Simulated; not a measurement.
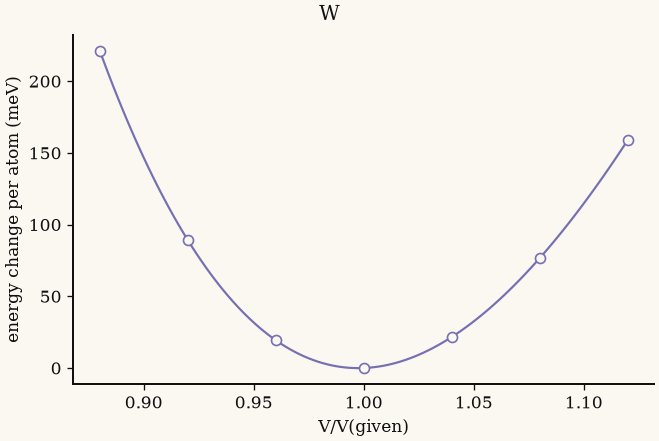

The picture above shows the energy change per atom against V/V(given) for W, space group Pm-3m (No. 221).

Structure:
```xyz
1
Lattice="2.5927 0.0000 0.0000 0.0000 2.5927 0.0000 0.0000 0.0000 2.5927" Properties=species:S:1:pos:R:3 pbc="T T T"
W     0.0000    0.0000    0.0000
```

Method: plane-wave DFT, scalar-relativistic PAW made under PBE with cores redone for the functional, no dispersion; the given relaxed cell is scaled uniformly, energy at zero smearing counts from the unscaled cell, pressure at the given Fermi-Dirac smearing is positive in compression. Level: LDA, no spin polarisation.

wave cutoff 420 eV; smearing width 0.1 eV; k mesh 14×14×14.

V(given) is 17.43 Å³/atom.

This calculation gives: equilibrium volume 17.39 Å³/atom and bulk modulus 237 GPa.

Now the level changes from LDA to BLYP, each curve being scaled from that level's own relaxed cell. The second calculation uses k mesh 13×13×13. Predict the effect.

The equilibrium volume rises from 17.39 to 19.01 Å³/atom (+9.3 %) and the bulk modulus falls from 237 to 192 GPa (−19 %). As usual, the local density approximation binds more tightly than this gradient-corrected functional.

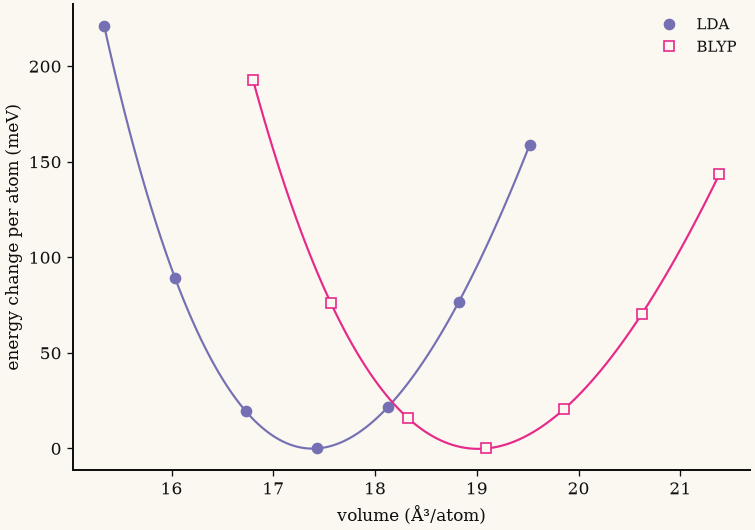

The two results together.

V0 and the bulk modulus come from third-order Birch–Murnaghan fits.

Timing: 14 timed runs behind this needed 0.53 to 1.2 s of wall time each (median 0.82 s), on 2 threads of Intel Xeon Platinum 8259CL (Skylake/Cascade Lake) or Intel Xeon Platinum 8559C (Emerald Rapids). The hosts were shared, and the program was a development build.
